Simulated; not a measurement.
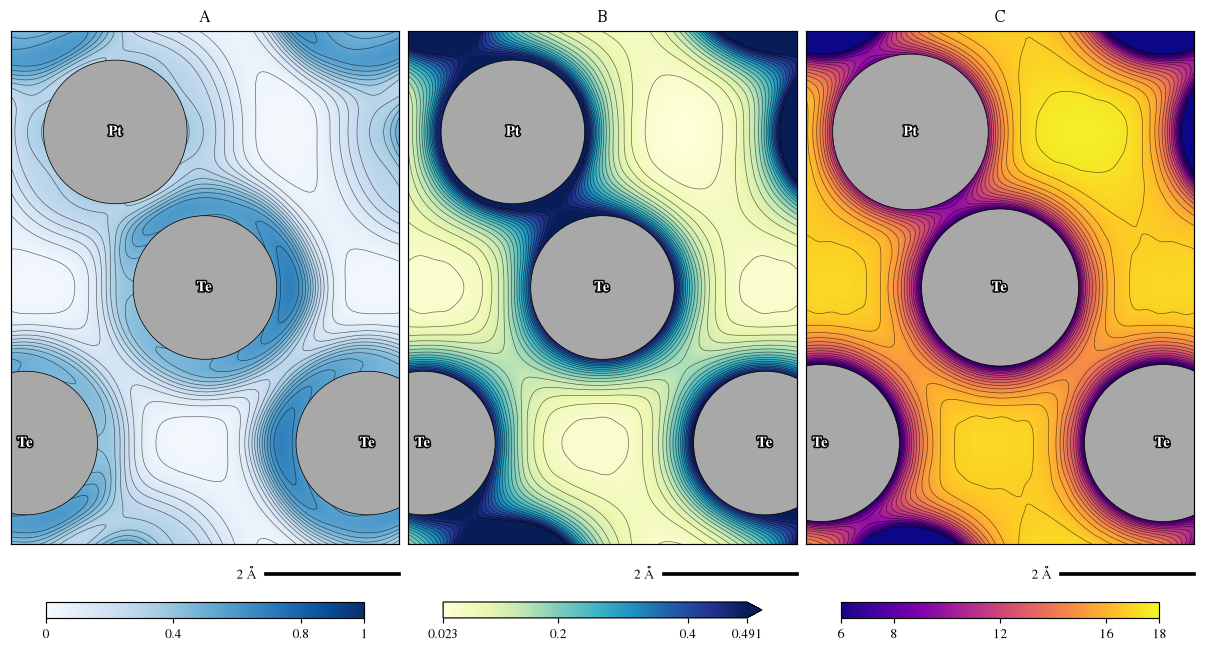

Te2Pt: 3 fields on the (110) plane of the conventional cell, with unlabelled colour scales. Grey discs cover the atomic cores.

Space group P-3m1; a generated structure, not necessarily the stable one.

Level of theory: DFT PBEsol, scalar-relativistic, plane waves, PAW.

> Match the panels to the quantities (electron localisation function, electrostatic potential energy of an electron and valence pseudo-density).

Panel A: electron localisation function. Panel B: valence pseudo-density. Panel C: electrostatic potential energy of an electron (low next to the atoms, rising into the space between them). From the grid: Te–Pt (2.70 Å): ρ at the midpoint is about 0.48 e/Å³; the ELF is about 0.50 at the midpoint.

Time and hardware: the run behind this (3 atoms in its input) took 12 s (wall time) on 2 threads of Intel Xeon at 2.7 GHz, with a peak memory of 0.52 GiB. The host was shared, so the time is rough. The program was a development build.
